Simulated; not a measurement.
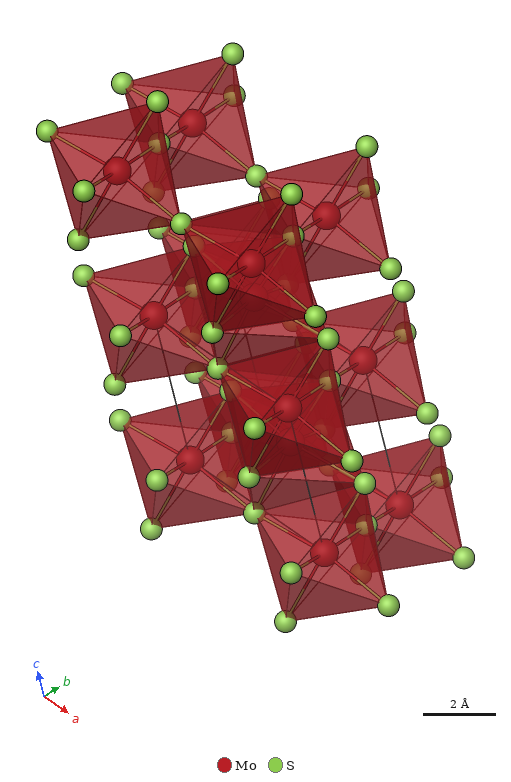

Fig. 1: The input geometry (polyhedral view of the cell of the calculation, set on other vectors, repeated 1 × 1 × 2, seen slightly off an axis; polyhedra are completed across the faces of the cell).

## MoS2: geometry relaxation (part 1 of 3)

- system: MoS2 (6 atoms in the cell)
- method: DFT, PBEsol, plane waves, PAW, no spin polarisation

The structure was built on a prototype by a generator.

Output:
```
Engine: dft, aarch64-unknown-linux-gnu
Pseudopotentials: kind: paw
Pseudopotential: Mo, paw, valence charge 14, recommended cutoff 420 eV (normal), Mo.paw
Pseudopotential: S, paw, valence charge 6, recommended cutoff 420 eV (normal), S.paw
Functional definition: PBEsol
  exchange = pbesol_x
  correlation = pbesol_c
Crystal: 6 atoms, lattice volume = 98.595 Å³
Basis set: ecut = 420 eV, 1915 PW (Γ), exchange–correlation on 80×80×80 points (8 copies of the dense FFT grid, shifted against one another)
Bands: 32, of which v1, the nominal top of the filled ones, is band 26 counted from 1 (25 counted from 0)
Symmetry: 1 space group operations
Space group: P1 (ITA 1), of the structure as read, at distance tolerance 4.6e-5 Å
k-points: 112 of 216 (time reversal used)
Non-local potential: Mo, projectors of the file, l = 0: 3, l = 1: 2, l = 2: 2, l = 3: 1
Non-local potential: S, projectors of the file, l = 0: 2, l = 1: 2, l = 2: 2
PAW form: soft (Blöchl's): semilocal exchange-correlation on the pseudo side does not see the compensation charge
PAW frozen core: Mo, regenerated for the run's functional, and the local potential with it (the file was generated under x = pbe(κ = 0.804, μ = 0.2195149727645171), c = pbe(β = 0.06672455060314922))
PAW frozen core: S, regenerated for the run's functional, and the local potential with it (the file was generated under x = pbe(κ = 0.804, μ = 0.2195149727645171), c = pbe(β = 0.06672455060314922))
PAW one-centre angular grid: Mo, 590 points (default); XC on 64 Gauss nodes
PAW one-centre angular grid: S, 110 points (default); XC on 64 Gauss nodes
Initial density: superposition of atomic densities (neutral atoms: chi_scale 0, normalization atom), corrected by the library's trained network
Initial wavefunctions: pseudopotential atomic-orbital guess
Functional: x = pbesol(κ = 0.804, μ = 0.12345679012345678), c = pbesol(β = 0.046)
SCF iter   1: F=—  HF=-13336.833756 eV  |F-HF|=—  |Δ(HF+E_count)|=         —  Δρ=7.50e-3  dr2=4.85e-2  ethr=1.77e-3  ⟨swp⟩=6.3  Hψ=15294  notcnv=0
preconditioner: auto → Kerker (q_TF=auto, 2.452 Å⁻¹)  [metal: Δε(μ)=0.011 eV  Ē_g=7.327 eV  σ=0.050 eV  W_gap=0.06  n_scr=22 (ndim 8)  ℏωp=22.4 eV  f_vac=0.000  D(μ)=3.37/eV (n_scr^D=24)]
SCF iter   2: F=—  HF=-13336.827846 eV  |F-HF|=—  |Δ(HF+E_count)|=   5.91e-3  Δρ=3.88e-3  dr2=1.15e-2  ethr=9.33e-5  ⟨swp⟩=1.5  Hψ=5230  notcnv=0
SCF iter   3: F=—  HF=-13336.825948 eV  |F-HF|=—  |Δ(HF+E_count)|=   1.90e-3  Δρ=4.90e-4  dr2=2.14e-4  ethr=2.21e-5  ⟨swp⟩=2.7  Hψ=5663  notcnv=0
SCF iter   4: F=—  HF=-13336.825922 eV  |F-HF|=—  |Δ(HF+E_count)|=   2.61e-5  Δρ=9.47e-5  dr2=8.03e-6  ethr=4.11e-7  ⟨swp⟩=2.1  Hψ=5330  notcnv=0
SCF iter   5: F=—  HF=-13336.825927 eV  |F-HF|=—  |Δ(HF+E_count)|=   4.83e-6  Δρ=2.13e-5  dr2=5.58e-7  ethr=1.55e-8  ⟨swp⟩=2.5  Hψ=5631  notcnv=0
SCF iter   6: F=-13336.825927 eV  HF=-13336.825927 eV  |F-HF|=3.82e-9  |Δ(HF+E_count)|=   1.06e-7  Δρ=4.58e-6  dr2=3.37e-8  ethr=1.92e-10  ⟨swp⟩=8.0  Hψ=22572  notcnv=0
SCF 1 converged in 6 iterations: F = -13336.825927 eV  dr2 = 3.37e-8
  greatest PAW one-centre occupation: 0.999 electrons in one spin orbital (limit 2), on the Mo atom at site 0 (counted from 0), in its partial waves of l = 0
relax step   1: F+E_penalty+E_count = -13336.82592691 eV  Δ(F+E_penalty+E_count) = +0.000e0 eV  max|allowed force component| = 1.414e0 eV/Å  Δτ_max = 0.0000 Å  P = +0.285 GPa  Ω = 98.595 Å³  (6 SCF iters, dr2 threshold 1.00e-7 eV, accepted)
Crystal: 6 atoms, lattice volume = 97.949 Å³
Basis set: ecut = 420 eV, 1909 PW (Γ), exchange–correlation on 80×80×80 points (8 copies of the dense FFT grid, shifted against one another)
Initial density: handed on by an earlier stage of this run
Initial wavefunctions: those handed on with the density
iter 1 solved again at ethr=1.54e-4 eV; its pass at ethr=3.10e-3 eV (dr2=8.00e-2 eV) is discarded
SCF iter   1: F=—  HF=-13337.047936 eV  |F-HF|=—  |Δ(HF+E_count)|=         —  Δρ=9.69e-3  dr2=8.02e-2  ethr=1.54e-4  ⟨swp⟩=1.0  Hψ=22253  notcnv=0
preconditioner: auto → Kerker (q_TF=auto, 2.455 Å⁻¹)  [metal: Δε(μ)=0.047 eV  Ē_g=7.332 eV  σ=0.050 eV  W_gap=0.23  n_scr=22 (ndim 8)  ℏωp=22.5 eV  f_vac=0.000  D(μ)=2.79/eV (n_scr^D=14)]
SCF iter   2: F=—  HF=-13337.034751 eV  |F-HF|=—  |Δ(HF+E_count)|=   1.32e-2  Δρ=5.49e-3  dr2=2.60e-2  ethr=1.54e-4  ⟨swp⟩=1.0  Hψ=3584  notcnv=0
SCF iter   3: F=—  HF=-13337.028535 eV  |F-HF|=—  |Δ(HF+E_count)|=   6.22e-3  Δρ=5.70e-4  dr2=2.98e-4  ethr=4.99e-5  ⟨swp⟩=2.2  Hψ=5368  notcnv=0
SCF iter   4: F=—  HF=-13337.028534 eV  |F-HF|=—  |Δ(HF+E_count)|=   1.47e-6  Δρ=1.32e-4  dr2=2.57e-5  ethr=5.74e-7  ⟨swp⟩=2.6  Hψ=6591  notcnv=0
SCF iter   5: F=—  HF=-13337.028533 eV  |F-HF|=—  |Δ(HF+E_count)|=   1.03e-6  Δρ=3.46e-5  dr2=1.99e-6  ethr=4.94e-8  ⟨swp⟩=2.4  Hψ=5339  notcnv=0
SCF iter   6: F=-13337.028533 eV  HF=-13337.028533 eV  |F-HF|=1.91e-8  |Δ(HF+E_count)|=   1.37e-8  Δρ=8.91e-6  dr2=1.21e-7  ethr=1.15e-9  ⟨swp⟩=8.8  Hψ=24238  notcnv=0
SCF 2 converged in 6 iterations: F = -13337.028533 eV  dr2 = 1.21e-7
[... from here on the iterations of each SCF are left out, up to the last one ...]
relax step   2: F+E_penalty+E_count = -13337.02853263 eV  Δ(F+E_penalty+E_count) = -2.026e-1 eV  max|allowed force component| = 9.045e-1 eV/Å  Δτ_max = 0.0944 Å  P = +0.419 GPa  Ω = 97.949 Å³  energy of the carried Pulay correction = +5.539e-5 eV  (6 SCF iters, dr2 threshold 6.00e-7 eV, accepted)
Crystal: 6 atoms, lattice volume = 99.145 Å³
Basis set: ecut = 420 eV, 1937 PW (Γ), exchange–correlation on 80×80×80 points (8 copies of the dense FFT grid, shifted against one another)
preconditioner: auto → Kerker (q_TF=auto, 2.450 Å⁻¹)  [metal: Δε(μ)=0.004 eV  Ē_g=7.298 eV  σ=0.050 eV  W_gap=0.02  n_scr=24 (ndim 8)  ℏωp=22.4 eV  f_vac=0.000  D(μ)=3.28/eV (n_scr^D=22)]
SCF 3 converged in 6 iterations: F = -13337.142921 eV  dr2 = 9.21e-8
relax step   3: F+E_penalty+E_count = -13337.14292064 eV  Δ(F+E_penalty+E_count) = -1.144e-1 eV  max|allowed force component| = 2.431e-1 eV/Å  Δτ_max = 0.1423 Å  P = -0.239 GPa  Ω = 99.145 Å³  energy of the carried Pulay correction = -4.680e-5 eV  (6 SCF iters, dr2 threshold 6.00e-7 eV, accepted)
Crystal: 6 atoms, lattice volume = 100.601 Å³
Basis set: ecut = 420 eV, 1945 PW (Γ), exchange–correlation on 80×80×80 points (8 copies of the dense FFT grid, shifted against one another)
preconditioner: auto → Kerker (q_TF=auto, 2.444 Å⁻¹)  [metal: Δε(μ)=0.003 eV  Ē_g=7.271 eV  σ=0.050 eV  W_gap=0.01  n_scr=24 (ndim 8)  ℏωp=22.2 eV  f_vac=0.000  D(μ)=3.24/eV (n_scr^D=20)]
SCF 4 converged in 6 iterations: F = -13337.182313 eV  dr2 = 6.67e-8
relax step   4: F+E_penalty+E_count = -13337.18231313 eV  Δ(F+E_penalty+E_count) = -3.939e-2 eV  max|allowed force component| = 2.826e-1 eV/Å  Δτ_max = 0.0542 Å  P = -0.261 GPa  Ω = 100.601 Å³  energy of the carried Pulay correction = -1.696e-4 eV  (6 SCF iters, dr2 threshold 6.00e-7 eV, accepted)
Crystal: 6 atoms, lattice volume = 105.160 Å³
Basis set: ecut = 420 eV, 2047 PW (Γ), exchange–correlation on 80×80×80 points (8 copies of the dense FFT grid, shifted against one another)
preconditioner: auto → LDOS  [metal: Δε(μ)=0.017 eV  Ē_g=7.234 eV  σ=0.050 eV  W_gap=0.09  n_scr=24 (ndim 8)  ℏωp=21.7 eV  f_vac=0.012  D(μ)=2.94/eV (n_scr^D=16)  β→1.0]
preconditioner: auto → Kerker (q_TF=auto, 2.426 Å⁻¹)  [metal: Δε(μ)=0.005 eV  Ē_g=7.265 eV  σ=0.050 eV  W_gap=0.02  n_scr=24 (ndim 8)  ℏωp=21.7 eV  f_vac=0.008  D(μ)=3.08/eV (n_scr^D=20)  β→0.5]
SCF 5 converged in 7 iterations: F = -13337.294053 eV  dr2 = 5.84e-8
relax step   5: F+E_penalty+E_count = -13337.29405267 eV  Δ(F+E_penalty+E_count) = -1.117e-1 eV  max|allowed force component| = 5.074e-1 eV/Å  Δτ_max = 0.1639 Å  P = +0.194 GPa  Ω = 105.160 Å³  energy of the carried Pulay correction = -5.427e-4 eV  (7 SCF iters, dr2 threshold 6.00e-7 eV, accepted)
Crystal: 6 atoms, lattice volume = 111.578 Å³
Basis set: ecut = 420 eV, 2163 PW (Γ), exchange–correlation on 80×80×80 points (8 copies of the dense FFT grid, shifted against one another)
preconditioner: auto → LDOS  [metal: Δε(μ)=0.008 eV  Ē_g=7.230 eV  σ=0.050 eV  W_gap=0.04  n_scr=24 (ndim 8)  ℏωp=21.1 eV  f_vac=0.030  D(μ)=3.25/eV (n_scr^D=24)  β→1.0]
SCF 6 converged in 7 iterations: F = -13337.381522 eV  dr2 = 1.82e-7
relax step   6: F+E_penalty+E_count = -13337.38152241 eV  Δ(F+E_penalty+E_count) = -8.747e-2 eV  max|allowed force component| = 4.849e-1 eV/Å  Δτ_max = 0.1926 Å  P = +0.057 GPa  Ω = 111.578 Å³  energy of the carried Pulay correction = -1.041e-3 eV  (7 SCF iters, dr2 threshold 6.00e-7 eV, accepted)
Crystal: 6 atoms, lattice volume = 110.543 Å³
Basis set: ecut = 420 eV, 2141 PW (Γ), exchange–correlation on 80×80×80 points (8 copies of the dense FFT grid, shifted against one another)
preconditioner: auto → LDOS  [metal: Δε(μ)=0.008 eV  Ē_g=7.247 eV  σ=0.050 eV  W_gap=0.04  n_scr=24 (ndim 8)  ℏωp=21.2 eV  f_vac=0.015  D(μ)=3.44/eV (n_scr^D=24)  β→1.0]
SCF 7 converged in 7 iterations: F = -13337.338083 eV  dr2 = 4.96e-8
relax step   7: F+E_penalty+E_count = -13337.33808349 eV  Δ(F+E_penalty+E_count) = +4.344e-2 eV  max|allowed force component| = 9.977e-1 eV/Å  Δτ_max = 0.1131 Å  P = -0.009 GPa  Ω = 110.543 Å³  energy of the carried Pulay correction = -9.624e-4 eV  (7 SCF iters, dr2 threshold 6.00e-7 eV, rejected (line search))
Crystal: 6 atoms, lattice volume = 111.518 Å³
preconditioner: auto → LDOS  [metal: Δε(μ)=0.005 eV  Ē_g=7.278 eV  σ=0.050 eV  W_gap=0.03  n_scr=24 (ndim 8)  ℏωp=21.1 eV  f_vac=0.023  D(μ)=3.38/eV (n_scr^D=24)  β→1.0]
SCF 8 converged in 10 iterations: F = -13337.471618 eV  dr2 = 2.16e-11
relax step   8: F+E_penalty+E_count = -13337.47161777 eV  Δ(F+E_penalty+E_count) = -9.010e-2 eV  max|allowed force component| = 5.667e-1 eV/Å  Δτ_max = 0.0728 Å  P = +0.560 GPa  Ω = 111.518 Å³  energy of the carried Pulay correction = -1.036e-3 eV  (10 SCF iters, accepted)
Crystal: 6 atoms, lattice volume = 113.337 Å³
Basis set: ecut = 420 eV, 2209 PW (Γ), exchange–correlation on 80×80×80 points (8 copies of the dense FFT grid, shifted against one another)
preconditioner: auto → LDOS  [metal: Δε(μ)=0.021 eV  Ē_g=7.291 eV  σ=0.050 eV  W_gap=0.11  n_scr=24 (ndim 8)  ℏωp=20.9 eV  f_vac=0.023  D(μ)=2.62/eV (n_scr^D=14)  β→1.0]
SCF 9 converged in 6 iterations: F = -13337.545355 eV  dr2 = 8.89e-8
relax step   9: F+E_penalty+E_count = -13337.54535537 eV  Δ(F+E_penalty+E_count) = -7.374e-2 eV  max|allowed force component| = 2.045e-1 eV/Å  Δτ_max = 0.0392 Å  P = +0.201 GPa  Ω = 113.337 Å³  energy of the carried Pulay correction = -1.172e-3 eV  (6 SCF iters, dr2 threshold 6.00e-7 eV, accepted)
Crystal: 6 atoms, lattice volume = 112.844 Å³
Basis set: ecut = 420 eV, 2189 PW (Γ), exchange–correlation on 80×80×80 points (8 copies of the dense FFT grid, shifted against one another)
preconditioner: auto → LDOS  [metal: Δε(μ)=0.012 eV  Ē_g=7.314 eV  σ=0.050 eV  W_gap=0.06  n_scr=30 (ndim 8)  ℏωp=21.0 eV  f_vac=0.021  D(μ)=3.05/eV (n_scr^D=16)  β→1.0]
SCF 10 converged in 6 iterations: F = -13337.522209 eV  dr2 = 7.52e-8
relax step  10: F+E_penalty+E_count = -13337.52220885 eV  Δ(F+E_penalty+E_count) = +2.315e-2 eV  max|allowed force component| = 3.355e-1 eV/Å  Δτ_max = 0.0754 Å  P = +0.900 GPa  Ω = 112.844 Å³  energy of the carried Pulay correction = -1.135e-3 eV  (6 SCF iters, dr2 threshold 6.00e-7 eV, rejected (line search))
Crystal: 6 atoms, lattice volume = 114.674 Å³
Basis set: ecut = 420 eV, 2233 PW (Γ), exchange–correlation on 80×80×80 points (8 copies of the dense FFT grid, shifted against one another)
preconditioner: auto → LDOS  [metal: Δε(μ)=0.029 eV  Ē_g=7.278 eV  σ=0.050 eV  W_gap=0.14  n_scr=26 (ndim 8)  ℏωp=20.8 eV  f_vac=0.026  D(μ)=2.34/eV (n_scr^D=14)  β→1.0]
SCF 11 converged in 9 iterations: F = -13337.568157 eV  dr2 = 1.07e-11
relax step  11: F+E_penalty+E_count = -13337.56815652 eV  Δ(F+E_penalty+E_count) = -2.280e-2 eV  max|allowed force component| = 4.276e-2 eV/Å  Δτ_max = 0.0357 Å  P = -0.369 GPa  Ω = 114.674 Å³  energy of the carried Pulay correction = -1.270e-3 eV  (9 SCF iters, accepted)
Crystal: 6 atoms, lattice volume = 113.993 Å³
Basis set: ecut = 420 eV, 2221 PW (Γ), exchange–correlation on 80×80×80 points (8 copies of the dense FFT grid, shifted against one another)
preconditioner: auto → LDOS  [metal: Δε(μ)=0.032 eV  Ē_g=7.317 eV  σ=0.050 eV  W_gap=0.16  n_scr=26 (ndim 8)  ℏωp=20.9 eV  f_vac=0.024  D(μ)=2.35/eV (n_scr^D=14)  β→1.0]
SCF 12 converged in 5 iterations: F = -13337.568090 eV  dr2 = 4.36e-8
relax step  12: F+E_penalty+E_count = -13337.56809017 eV  Δ(F+E_penalty+E_count) = +6.635e-5 eV  max|allowed force component| = 5.685e-2 eV/Å  Δτ_max = 0.0091 Å  P = +0.565 GPa  Ω = 113.993 Å³  energy of the carried Pulay correction = -1.220e-3 eV  (5 SCF iters, dr2 threshold 6.00e-7 eV, rejected (line search))
Crystal: 6 atoms, lattice volume = 114.499 Å³
preconditioner: auto → LDOS  [metal: Δε(μ)=0.025 eV  Ē_g=7.296 eV  σ=0.050 eV  W_gap=0.12  n_scr=26 (ndim 8)  ℏωp=20.8 eV  f_vac=0.025  D(μ)=2.34/eV (n_scr^D=14)  β→1.0]
SCF 13 converged in 8 iterations: F = -13337.569208 eV  dr2 = 6.80e-12
relax step  13: F+E_penalty+E_count = -13337.56920767 eV  Δ(F+E_penalty+E_count) = -1.051e-3 eV  max|allowed force component| = 9.334e-3 eV/Å  Δτ_max = 0.0046 Å  P = -0.083 GPa  Ω = 114.499 Å³  energy of the carried Pulay correction = -1.257e-3 eV  (8 SCF iters, accepted)
Crystal: 6 atoms, lattice volume = 114.375 Å³
Basis set: ecut = 420 eV, 2231 PW (Γ), exchange–correlation on 80×80×80 points (8 copies of the dense FFT grid, shifted against one another)
preconditioner: auto → LDOS  [metal: Δε(μ)=0.024 eV  Ē_g=7.298 eV  σ=0.050 eV  W_gap=0.12  n_scr=26 (ndim 8)  ℏωp=20.8 eV  f_vac=0.024  D(μ)=2.35/eV (n_scr^D=14)  β→1.0]
SCF 14 converged in 5 iterations: F = -13337.569285 eV  dr2 = 4.54e-9
relax step  14: F+E_penalty+E_count = -13337.56928502 eV  Δ(F+E_penalty+E_count) = -7.735e-5 eV  max|allowed force component| = 2.251e-3 eV/Å  Δτ_max = 0.0020 Å  P = +0.002 GPa  Ω = 114.375 Å³  energy of the carried Pulay correction = -1.248e-3 eV  (5 SCF iters, dr2 threshold 4.72e-8 eV, accepted)
Basis set: ecut = 420 eV, 2231 PW (Γ), exchange–correlation on 90×80×90 points (8 copies of the dense FFT grid, shifted against one another)
Initial wavefunctions: pseudopotential atomic-orbital guess (no wavefunctions were taken with the density)
preconditioner: auto → LDOS  [metal: Δε(μ)=0.025 eV  Ē_g=7.297 eV  σ=0.050 eV  W_gap=0.12  n_scr=26 (ndim 8)  ℏωp=20.8 eV  f_vac=0.024  D(μ)=2.34/eV (n_scr^D=14)  β→1.0]
SCF 15 converged in 6 iterations: F = -13337.580327 eV  dr2 = 2.52e-11
relax step  15: F+E_penalty+E_count = -13337.58032739 eV  Δ(F+E_penalty+E_count) = -1.104e-2 eV  max|allowed force component| = 4.352e-3 eV/Å  Δτ_max = 0.0000 Å  P = +0.164 GPa  Ω = 114.375 Å³  stress off target by 3.98e-1 GPa  SCF on the basis re-selected at this cell (its energy is not comparable with the rows above)  (6 SCF iters)
basis re-selected at this cell: Δ(F+E_penalty+E_count) = -1.104e-2 eV, ΔP = +0.162 GPa vs the last step (what re-selecting the basis moved, of the pressure what is left beyond the Pulay correction that the steps carried, after the strain that the cell walked since its last selection, with what the two solves' SCF thresholds leave and, on support functions, any second-order correction that the steps lacked; it is no measure of the basis error at this ecutwfc). The dense FFT grid was sized anew with the basis: this SCF ran on 45×40×45 points, the steps before it on 40×40×40, so part of this shift can come from that change (see relax.cell in the input reference). This SCF's stress stands 3.98e-1 GPa from its target on what of the cell is left free (relax.cell.stress_tol is 5.00e-2 GPa) and its largest allowed force component is 4.35e-3 eV/Å (relax.f_tol is 1.00e-2 eV/Å): not within both, so this SCF does not close the relaxation
```

Timing: the PBEsol relaxation behind this (6 atoms in its input) took 5.5 min on 2 threads of Arm Neoverse V2, with a peak memory of 0.63 GiB. Launch command: `dft run input.yaml --threads 2 --pin off --max-ram 2211MiB --backend cpu --events-out ev --progress --plain --runs-dir out`. The host was shared, and the program was a development build.
